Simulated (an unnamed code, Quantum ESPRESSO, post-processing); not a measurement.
# honeycomb ZnO, 1 layer in a field-effect set-up, part 5 of 7

Aim: where the induced charge goes and how the bands change when honeycomb ZnO, 1 layer is doped by a gate.

Quantum ESPRESSO 7.5; plane-wave DFT, PBE, GBRV ultrasoft pseudopotentials; geometry by the unnamed code with PAW datasets.

So far. Step 7 (SCF with pw.x: charge -0.0375 e against a gate): The run needed 13 iterations to bring the estimated error under 1e-07 Ry. Step 8 (Valence density): The density integrates to 26.038 electrons, as the 26.04 of the input ask.

**13. Potential by pp.x**

plot_num = 11 writes the bare and Hartree potential. It leaves out exchange and correlation, which fade slowly, so it flattens close to the surface.

Input file g2.pot.in:

```
&inputpp
  prefix = 'g2'
  outdir = './out'
  filplot = 'g2.pot.dat'
  plot_num = 11
/
```

Command:

```bash
> OMP_NUM_THREADS=1 mpirun -n 4 pp.x -in g2.pot.in > g2.pot.out
```

**14. Bands along a path: charge 0.0375 e against a gate**

Input file g2.bands.in:

```
&control
  prefix = 'g2.bands'
  outdir = './out'
  pseudo_dir = './pseudo'
  calculation = 'bands'
  tefield = .true.
  dipfield = .true.
  gate = .true.
/
&system
  ibrav = 0
  nat = 2
  ntyp = 2
  ecutwfc = 40
  ecutrho = 200
  occupations = 'smearing'
  smearing = 'fd'
  degauss = 0.004
  edir = 3
  emaxpos = 0.251636
  eopreg = 0.01
  eamp = 0.0
  zgate = 0.263636
  block = .true.
  block_1 = 0.172727
  block_2 = 0.354545
  block_height = 2.0
  tot_charge = 0.0375
  nbnd = 19
/
&electrons
  conv_thr = 1e-07
  mixing_beta = 0.4
  electron_maxstep = 120
  mixing_mode = 'local-TF'
/
ATOMIC_SPECIES
  O   15.9990  o_pbe_v1.2.uspp.F.UPF
  Zn  65.3800  zn_pbe_v1.uspp.F.UPF
CELL_PARAMETERS angstrom
  3.27764991875908 0.00000000000000 -0.00000000000000
  -1.63882495937954 2.83852809435737 -0.00000000000000
  -0.00000000000000 -0.00000000000000 22.00000000000000
ATOMIC_POSITIONS crystal
  O   0.666666666667 0.333333333333 0.500000046269
  Zn  0.333333333333 0.666666666667 0.499999953731
K_POINTS crystal_b
4
  0.0000000000 0.0000000000 0.0000000000 14
  0.5000000000 0.0000000000 0.0000000000 14
  0.3333333333 0.3333333333 0.0000000000 14
  0.0000000000 0.0000000000 0.0000000000 1
```

Command:

```bash
> cp -r out/g2.save out/g2.bands.save
> cp out/g2.xml out/g2.bands.xml
> OMP_NUM_THREADS=1 mpirun -n 4 pw.x -nk 4 -in g2.bands.in > g2.bands.out
```

The program printed:

```text
[banner, memory and clock lines left out]
Program PWSCF v.7.5 starts
[citation notice left out]

[...]
Message from routine setup:
[...]
bravais-lattice index     =            0
     lattice parameter (alat)  =       6.1939  a.u.
     unit-cell volume          =    1381.2588 (a.u.)^3
     number of atoms/cell      =            2
     number of atomic types    =            2
     number of electrons       =        25.96
     number of Kohn-Sham states=           19
     kinetic-energy cutoff     =      40.0000  Ry
     charge density cutoff     =     200.0000  Ry
     Exchange-correlation= SLA  PW   PBE  PBE
                           (   1   4   3   4   0   0   0)

[...]
PseudoPot. # 1 for O  read from file:
     ./pseudo/o_pbe_v1.2.uspp.F.UPF
     Pseudo is Ultrasoft + core correction, Zval =  6.0
     Generated by new atomic code, or converted to UPF format
     Using radial grid of  737 points,  5 beta functions with:
                l(1) =   0
                l(2) =   0
                l(3) =   1
                l(4) =   1
                l(5) =   2
     Q(r) pseudized with  8 coefficients,  rinner =    0.900   0.900   0.900
                                                       0.900   0.900

     PseudoPot. # 2 for Zn read from file:
     ./pseudo/zn_pbe_v1.uspp.F.UPF
     Pseudo is Ultrasoft, Zval = 20.0
     Generated by new atomic code, or converted to UPF format
     Using radial grid of  943 points,  6 beta functions with:
                l(1) =   0
                l(2) =   0
                l(3) =   1
                l(4) =   1
                l(5) =   2
                l(6) =   2
     Q(r) pseudized with  8 coefficients,  rinner =    1.100   1.100   1.100
                                                       1.100   1.100

     atomic species   valence    mass     pseudopotential
     O                 6.00    15.99900     O ( 1.00)
     Zn               20.00    65.38000     Zn( 1.00)

      6 Sym. Ops. (no inversion) found

                                    s                        frac. trans.

      isym =  1     identity

 cryst.   s( 1) = (     1          0          0      )
                  (     0          1          0      )
                  (     0          0          1      )

 cart.    s( 1) = (  1.0000000  0.0000000  0.0000000 )
                  (  0.0000000  1.0000000  0.0000000 )
                  (  0.0000000  0.0000000  1.0000000 )

      isym =  2     120 deg rotation - cryst. axis [0,0,1]

 cryst.   s( 2) = (     0          1          0      )
                  (    -1         -1          0      )
                  (     0          0          1      )

 cart.    s( 2) = ( -0.5000000 -0.8660254  0.0000000 )
                  (  0.8660254 -0.5000000  0.0000000 )
                  (  0.0000000  0.0000000  1.0000000 )

      isym =  3     120 deg rotation - cryst. axis [0,0,-1]

 cryst.   s( 3) = (    -1         -1          0      )
                  (     1          0          0      )
                  (     0          0          1      )

 cart.    s( 3) = ( -0.5000000  0.8660254  0.0000000 )
                  ( -0.8660254 -0.5000000  0.0000000 )
                  (  0.0000000  0.0000000  1.0000000 )

      isym =  4     inv. 180 deg rotation - cart. axis [1,0,0]

 cryst.   s( 4) = (    -1          0          0      )
                  (     1          1          0      )
                  (     0          0          1      )

 cart.    s( 4) = ( -1.0000000 -0.0000000  0.0000000 )
                  (  0.0000000  1.0000000  0.0000000 )
                  (  0.0000000  0.0000000  1.0000000 )

      isym =  5     inv. 180 deg rotation - cryst. axis [0,1,0]

 cryst.   s( 5) = (     1          1          0      )
                  (     0         -1          0      )
                  (     0          0          1      )

 cart.    s( 5) = (  0.5000000  0.8660254  0.0000000 )
                  (  0.8660254 -0.5000000  0.0000000 )
                  (  0.0000000  0.0000000  1.0000000 )

      isym =  6     inv. 180 deg rotation - cryst. axis [1,1,0]

 cryst.   s( 6) = (     0         -1          0      )
                  (    -1          0          0      )
                  (     0          0          1      )

 cart.    s( 6) = (  0.5000000 -0.8660254  0.0000000 )
                  ( -0.8660254 -0.5000000  0.0000000 )
                  (  0.0000000  0.0000000  1.0000000 )

[...]
number of k points=    43  Fermi-Dirac smearing, width (Ry)=  0.0040
[...]
Dense  grid:    65839 G-vectors     FFT dimensions: (  27,  27, 192)

     Smooth grid:    47267 G-vectors     FFT dimensions: (  25,  25, 180)

     Adding charged plate to compensate the charge of the system - add_gatefield
     see PRB 89, 245406 (2014), works only for 2D systems perpendicular to z
                                i.e. 3rd lattice vector is (0,0,c)

        prefactor of the potential in [Ha a.u.]:     0.007092
               position of the gate within cell:     0.26364
         ion-gate + gate-gate contribution to the total energy:     2.770947
                         gate-gate contribution:     0.001843

        Adding potential to prevent charge spilling into region of the gate
        Potential is linearly increased and decreased within the first/last eopreg of block_size
        block_size =  0.18182 in units of unit cell length
        block_height =  2.00000 in Ry

     The potential is recalculated from file :
     ./out/g2.bands.save/charge-density

     negative rho (up, down):  7.369E-04 0.000E+00

     Adding external electric field

     Computed dipole along edir(3) :
        Elec. dipole         -2.5194 Ry au,         -6.4037 Debye
        Ion. dipole          -2.5168 Ry au,         -6.3970 Debye
        Dipole                0.2900 Ry au,          0.7372 Debye
        Dipole field          0.0026 Ry au,

        Potential amp.       -0.2172 Ry
        Total length         41.1582 bohr

     Starting wfcs are   17 randomized atomic wfcs +    2 random wfcs

     Band Structure Calculation
     Davidson diagonalization with overlap

     Computing kpt #:     1  of    11 on this pool

     Computing kpt #:     2  of    11 on this pool

     Computing kpt #:     3  of    11 on this pool

     Computing kpt #:     4  of    11 on this pool

     Computing kpt #:     5  of    11 on this pool

     Computing kpt #:     6  of    11 on this pool

     Computing kpt #:     7  of    11 on this pool

     Computing kpt #:     8  of    11 on this pool

     Computing kpt #:     9  of    11 on this pool

     Computing kpt #:    10  of    11 on this pool

     Computing kpt #:    11  of    11 on this pool

     ethr =  3.85E-10,  avg # of iterations = 50.7

     End of band structure calculation

          k = 0.0000 0.0000 0.0000 (  5951 PWs)   bands (ev):

  -127.7361 -82.0551 -81.8566 -81.8566 -21.3478 -10.1178 -10.1178  -8.6788
    -8.6788  -8.6746  -6.3670  -3.9338  -3.9338  -2.0758   0.7727   1.1944
     1.8768   2.7431   3.7322

          k = 0.0357 0.0206 0.0000 (  5927 PWs)   bands (ev):

  -127.7361 -82.0551 -81.8566 -81.8566 -21.3419 -10.1201 -10.1092  -8.6887
    -8.6793  -8.6730  -6.3454  -4.0162  -3.9561  -1.9935   0.7942   1.2160
     1.8964   2.7622   3.7556

[...]
```

This step gave:

| Item | Value |
| --- | --- |
| valence top, on the run's zero | -3.934 eV |
| conduction bottom, on the run's zero | -2.076 eV |
| gap by band count | 1.858 eV |

Band numbers count within the set of bands kept for display. The electronic bands at the labelled points (eV, zero at the Fermi level; # counts the bands kept):

```tsv
point	#5	#6	#7	#8	#9	#10	#11	#12
Γ	-4.69	-2.39	0.05	0.05	1.90	4.75	5.18	5.86
M	-4.57	-3.68	-1.81	-0.80	6.24	6.59	8.08	9.40
K	-4.13	-3.66	-3.56	-0.62	7.07	7.56	9.16	10.18
Γ	-4.69	-2.39	0.05	0.05	1.90	4.75	5.18	5.86
```

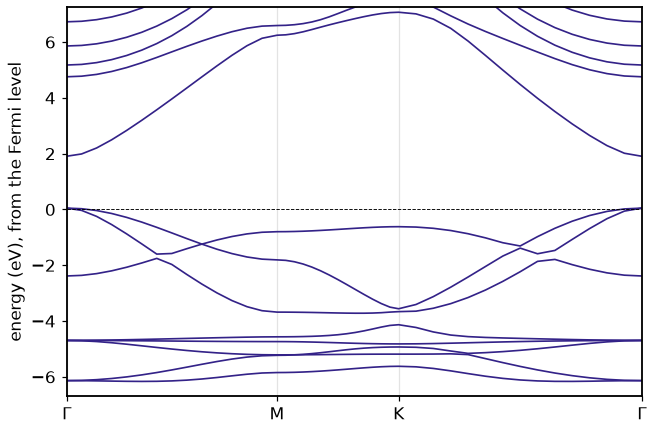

Electronic bands along the path.

An edge by band count lies at the Fermi level or within reach of the smearing, so that band is partly filled.

Along this path the valence top lies at Γ and the conduction bottom at Γ.

**15. Induced charge**

Table of planar mean by z:

```tsv
z (Å)	planar mean (e/Å³)
4	0
6	-7.6e-7
8	-1.2e-4
10	-0.00261
12	2.9e-4
14	2.5e-6
16	1.0e-8
```

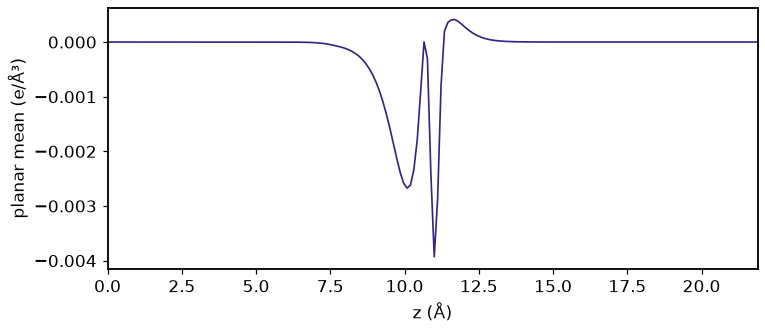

Planar mean, plotted against z.

Table of running integral, electrons below z by z:

```tsv
z (Å)	running integral, electrons below z (e/Å²)
6	-3.1e-7
8	-6.4e-5
10	-0.00213
12	-0.00415
14	-0.00403
16	-0.00403
18	-0.00403
20	-0.00403
```

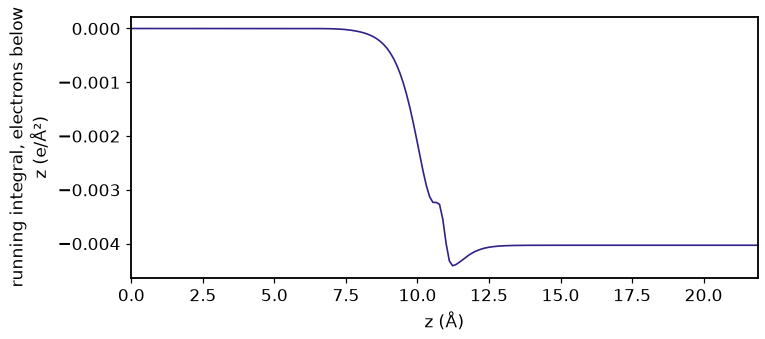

Running integral, electrons below z against z.

**16. SCF with pw.x: charge -0.0937 e against a gate**

Input file g3.in:

```
&control
  prefix = 'g3'
  outdir = './out'
  pseudo_dir = './pseudo'
  calculation = 'scf'
  tprnfor = .true.
  tefield = .true.
  dipfield = .true.
  gate = .true.
/
&system
  ibrav = 0
  nat = 2
  ntyp = 2
  ecutwfc = 40
  ecutrho = 200
  occupations = 'smearing'
  smearing = 'fd'
  degauss = 0.004
  edir = 3
  emaxpos = 0.251636
  eopreg = 0.01
  eamp = 0.0
  zgate = 0.263636
  block = .true.
  block_1 = 0.172727
  block_2 = 0.354545
  block_height = 2.0
  tot_charge = -0.0937
  nbnd = 19
/
&electrons
  conv_thr = 1e-07
  mixing_beta = 0.4
  electron_maxstep = 120
  mixing_mode = 'local-TF'
  startingpot = 'file'
/
ATOMIC_SPECIES
  O   15.9990  o_pbe_v1.2.uspp.F.UPF
  Zn  65.3800  zn_pbe_v1.uspp.F.UPF
CELL_PARAMETERS angstrom
  3.27764991875908 0.00000000000000 -0.00000000000000
  -1.63882495937954 2.83852809435737 -0.00000000000000
  -0.00000000000000 -0.00000000000000 22.00000000000000
ATOMIC_POSITIONS crystal
  O   0.666666666667 0.333333333333 0.500000046269
  Zn  0.333333333333 0.666666666667 0.499999953731
K_POINTS automatic
  12 12 1 0 0 0
```

Command:

```bash
> cp -r out/g2.save out/g3.save
> OMP_NUM_THREADS=1 mpirun -n 4 pw.x -nk 4 -in g3.in > g3.out
```

The program printed:

```text
[banner, memory and clock lines left out]
Program PWSCF v.7.5 starts
[...]
Message from routine setup:
[...]
number of electrons       =        26.09
     number of Kohn-Sham states=           19
     kinetic-energy cutoff     =      40.0000  Ry
     charge density cutoff     =     200.0000  Ry
[...]
number of k points=    19  Fermi-Dirac smearing, width (Ry)=  0.0040
[...]
Dense  grid:    65839 G-vectors     FFT dimensions: (  27,  27, 192)
[...]
The initial density is read from file :
[...]
negative rho (up, down):  7.406E-04 0.000E+00
[...]
Starting wfcs are   17 randomized atomic wfcs +    2 random wfcs
[...]
negative rho (up, down):  7.907E-03 0.000E+00
[...]
estimated scf accuracy    <       0.16509808 Ry
[...]
negative rho (up, down):  1.625E-02 0.000E+00
[...]
estimated scf accuracy    <       0.04962114 Ry
[...]
negative rho (up, down):  2.040E-02 0.000E+00
[...]
estimated scf accuracy    <       0.00842533 Ry
[...]
negative rho (up, down):  1.897E-02 0.000E+00
[...]
estimated scf accuracy    <       0.00170551 Ry
[...]
negative rho (up, down):  1.745E-02 0.000E+00
[...]
estimated scf accuracy    <       0.00115903 Ry
[...]
negative rho (up, down):  1.238E-02 0.000E+00
[...]
estimated scf accuracy    <       0.00103745 Ry
[...]
negative rho (up, down):  9.546E-03 0.000E+00
[...]
estimated scf accuracy    <       0.00081243 Ry
[...]
negative rho (up, down):  5.431E-03 0.000E+00
[...]
estimated scf accuracy    <       0.00060080 Ry
[...]
negative rho (up, down):  3.068E-03 0.000E+00
[...]
estimated scf accuracy    <       0.00013384 Ry
[...]
negative rho (up, down):  2.285E-03 0.000E+00
[...]
estimated scf accuracy    <       0.00005060 Ry
[...]
negative rho (up, down):  9.891E-04 0.000E+00
[...]
estimated scf accuracy    <       0.00000925 Ry
[...]
negative rho (up, down):  8.321E-04 0.000E+00
[...]
estimated scf accuracy    <       0.00000348 Ry
[...]
negative rho (up, down):  7.103E-04 0.000E+00
[...]
estimated scf accuracy    <       0.00000093 Ry
[...]
negative rho (up, down):  6.664E-04 0.000E+00
[...]
Total length         41.1582 bohr
[...]
estimated scf accuracy    <       0.00000033 Ry
[...]
negative rho (up, down):  6.661E-04 0.000E+00
[...]
Computed dipole along edir(3) :
[...]
Dipole               -0.7070 Ry au,         -1.7969 Debye
        Dipole field         -0.0064 Ry au,
        Potential amp.        0.5294 Ry
        Total length         41.1582 bohr
[...]
the Fermi energy is    -1.0358 ev
!    total energy              =    -500.25342370 Ry
     estimated scf accuracy    <       0.00000007 Ry
     smearing contrib. (-TS)   =      -0.00006236 Ry
     internal energy E=F+TS    =    -500.25336135 Ry
[...]
one-electron contribution =   -1948.95340692 Ry
     hartree contribution      =     975.67841509 Ry
     xc contribution           =     -49.55670125 Ry
     ewald contribution        =     529.46523973 Ry
     electric field correction =       0.00454703 Ry
     gate field correction     =      -6.89145502 Ry
     convergence has been achieved in  15 iterations
     negative rho (up, down):  6.661E-04 0.000E+00
[...]
Total force =     0.012073     Total SCF correction =     0.001727
[...]
```

Numbers from this step:

| Property | Result |
| --- | --- |
| Fermi energy | -1.036 eV |

**17. Valence density**

Input file g3.rho.in:

```
&inputpp
  prefix = 'g3'
  outdir = './out'
  filplot = 'g3.rho.dat'
  plot_num = 0
/
```

Command:

```bash
> OMP_NUM_THREADS=1 mpirun -n 4 pp.x -in g3.rho.in > g3.rho.out
```

Read from the output:

```
electrons by integration : 26.09 e
```

**18. Potential by pp.x**

Input file g3.pot.in:

```
&inputpp
  prefix = 'g3'
  outdir = './out'
  filplot = 'g3.pot.dat'
  plot_num = 11
/
```

Command:

```bash
> OMP_NUM_THREADS=1 mpirun -n 4 pp.x -in g3.pot.in > g3.pot.out
```

Each curve counts from the Fermi level of its own run.

The runs together. The potential energy by z:

```tsv
z (Å)	4.0×10¹³ electrons per cm² (eV)	4.0×10¹³ holes per cm² (eV)	1.01×10¹⁴ electrons per cm² (eV)
0	3.35	5.30	3.41
2	3.35	5.30	3.41
4	28.1	30.0	28.1
6	27.7	35.4	23.7
8	1.90	6.68	0.137
10	1.18	3.49	1.05
12	1.33	3.34	1.33
14	3.34	5.30	3.40
16	3.35	5.30	3.41
18	3.35	5.30	3.41
20	3.35	5.30	3.41
```

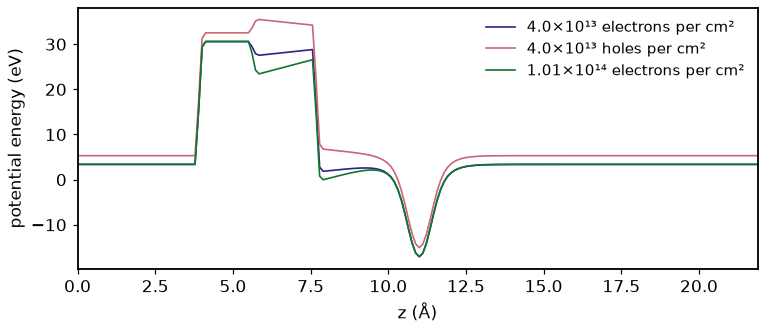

Potential energy against z.

(Continued in part 6 of 7.)

[Logs are printed without paths, hosts, clocks, repeated set-up lines and the standing remarks that a program may print on its own settings, such as how far it seeks lower states.]

[Hosts, paths, dates, database ids (printed as entryN), source tags and the programs' standing remarks are cut or masked in the printed files.]

[Maps of the electrostatic potential energy from the unnamed code leave out the sawtooth potential of an applied field or a dipole correction, so their vacuum need not be flat; planar profiles and work functions include it.]
